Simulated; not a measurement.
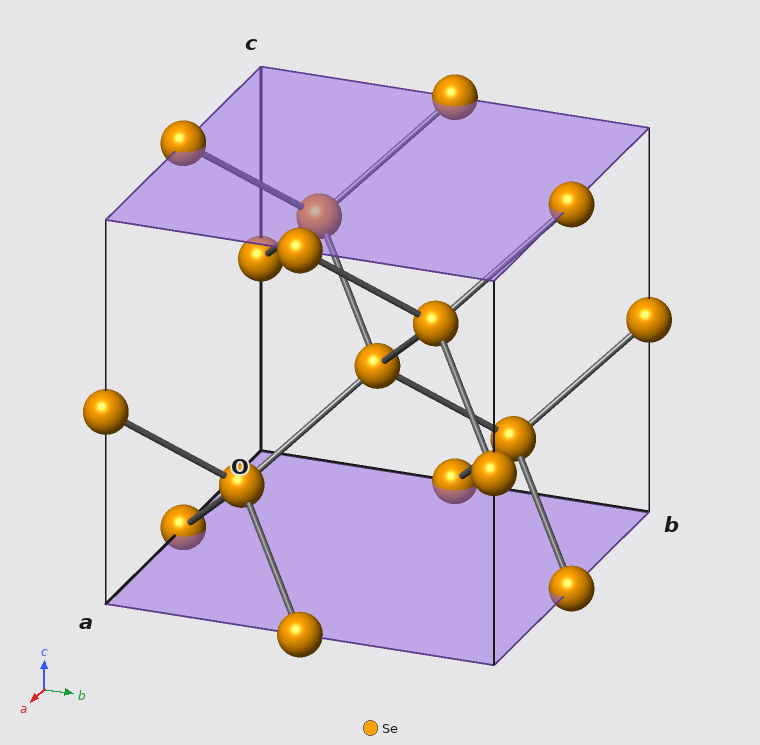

Every member of one family of equally spaced planes, hx + ky + lz = a whole number, that cuts the unit cell is shaded (one member passes through the origin O). Crystal: Se, the geometry relaxed with the program, DFT, r2SCAN, plane waves (500 eV) with PAW, scalar-relativistic; the starting structure was generated, so it need not be a known form of this composition. Symmetry computed with spglib at a tolerance of 0.002 Å; standard conventional cell.

a = 6.290 Å, b = 6.290 Å, c = 6.290 Å, α = 90.00°, β = 90.00°, γ = 90.00°.

Question: What are the Miller indices?

Answer: (0 0 1); the opposite sign names the same planes. The member next to the origin meets the axes a never, b never, c at 1.

Question: What is the spacing?

Answer: d = 6.290 Å.

Question: Which atoms of the cell lie in these planes (within 0.03 Å)?

Answer: 2 of the 8 Se.

Cost: the r2SCAN relaxation behind this (2 atoms in its input) took 41 s (wall time) on one thread of Intel Xeon Platinum 8259CL (Skylake/Cascade Lake). The host was shared, and the program was a development build.
